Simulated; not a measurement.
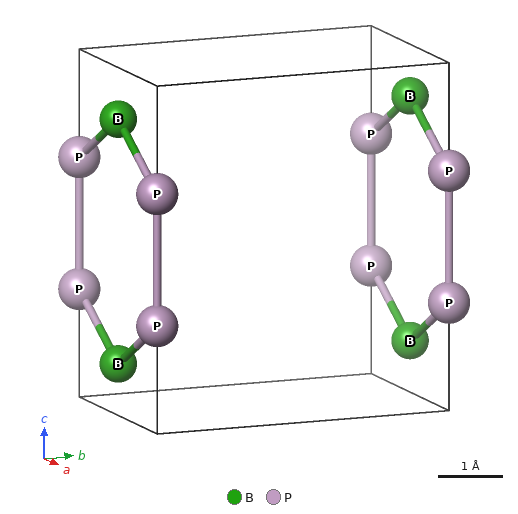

Ball-and-stick representation of a periodic structure, projected slightly off an axis. The edges of the conventional unit cell are marked. Cell: a = 3.22 Å, b = 4.95 Å, c = 5.57 Å, α = 90.00°, β = 90.00°, γ = 90.00°.

It derives from a structure type filled with these elements by a generator (whether the compound takes this form wasn't checked). Earlier steps of the study may have refined or changed the cell and positions. The program was used for an electronic-structure calculation on it.

Q: What is this?

A: Its composition is BP. Space group Pmmm (No. 47), lattice primitive orthorhombic. The cell has 4 atoms, namely 2 B, 2 P. Around each B lie two P and one B in a distorted trigonal planar arrangement (about 1.8 Å to P, 1.7 Å to B). Each P is bonded to two B and one P in a distorted trigonal planar arrangement (about 1.8 Å to B, 2.1 Å to P). The contacts within bonding distance build BP layers parallel to (010).

The calculation: DFT PBE, scalar-relativistic, plane waves, PAW, with plane waves up to 420 eV, k-points about 0.15 Å⁻¹ apart, Gaussian smearing of 0.1 eV, no spin polarisation.

Q: Is it conducting or gapped at this level?

A: No gap: in this calculation bands cross the Fermi level.

Q: What net charge does each kind of atom have (Bader)?

A: B +0.69 e; P -0.69 e.

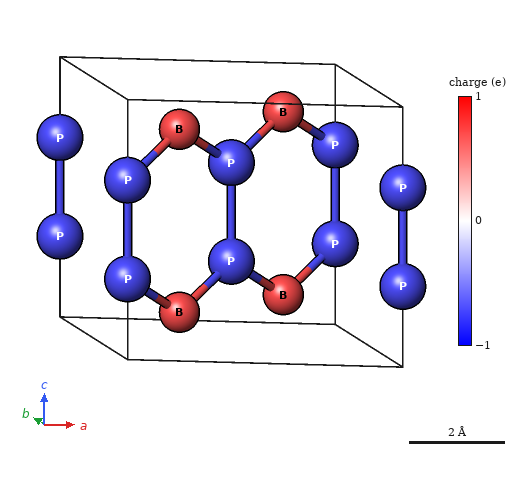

The atoms coloured by those charges. The run's cell of 8 atoms is drawn, so axes and origin can differ from the first picture.

Q: Is this the optimised geometry for these settings?

A: Yes. All forces vanish to within 0.01 eV/Å. The pressure is 0.0 GPa, close to zero.

Time and hardware: the PBE single point behind this (8 atoms in its input) took 3.5 min (wall time) on one thread of Arm Neoverse V1, with a peak memory of 0.94 GiB. The command was `dft run input.yaml --threads 1 --pin off --max-ram 2560MiB --backend cpu --events-out ev --progress --plain --runs-dir out`. The host was shared, and the program was a development build.
